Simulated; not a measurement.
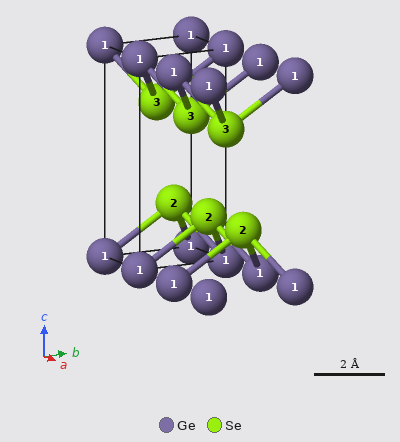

The input geometry (ball-and-stick view of the cell of the calculation, repeated 3 × 1 × 1, seen slightly off an axis; atoms are numbered from 1 in the order of the input).

**Single-point calculation of GeSe₂**

The run: single-point calculation of GeSe₂ (P-3m1, 3 atoms in the cell). Method and program: DFT, r2SCAN, plane waves, PAW.

The structure was built on a prototype by a generator. The geometry comes from this level: r2scan-rvv10.

## The input
```yaml
crystal:
  lattice:
    - [3.5983186786, 0.0, 0.0]
    - [-1.7991593393, 3.1162353866, 0.0]
    - [0.0, 0.0, 6.1461566117]
  atoms:
    - { symbol: Ge, position: [0.0, 0.0, 0.0] }
    - { symbol: Se, position: [0.3333333333, 0.6666666667, 0.2423790611] }
    - { symbol: Se, position: [0.6666666667, 0.3333333333, 0.7576209389] }
kpoints:
  mp_grid: { grid: [6, 6, 4] }
hamiltonian:
  xc: r2scan
scf:
  occupations: { method: fermi_dirac, width: 0.02 }
  n_extra_bands: 4
  mixing: { beta: -0.3 }
  max_iter: 90
output:
  forces: true
  stress: true
  eigenvalues: true
```

Hardware: 4 CPU threads, shared host.

Command:
```bash
dft run input.yaml --threads 4 --pin off --max-ram 3686MiB --backend cpu --events-out ev --progress --plain --runs-dir out
```

## Log
```
Error: invalid value for `scf.mixing.beta`: must be finite and in (0, 1]; got -0.3
```

## Outcome

| quantity | value |
| --- | --- |
| outcome | refused by the program |
| space group (tolerance 0.01 Å) | P-3m1 (164) |

Some settings of this run were drawn to be unusual or wrong. The program refused the input: “invalid value for `scf.mixing.beta`: must be finite and in (0, 1]; got -0.3”

The run behind this (3 atoms in its input) lasted 0.03 s of wall time on 4 threads (processor not recorded). The program was a development build.
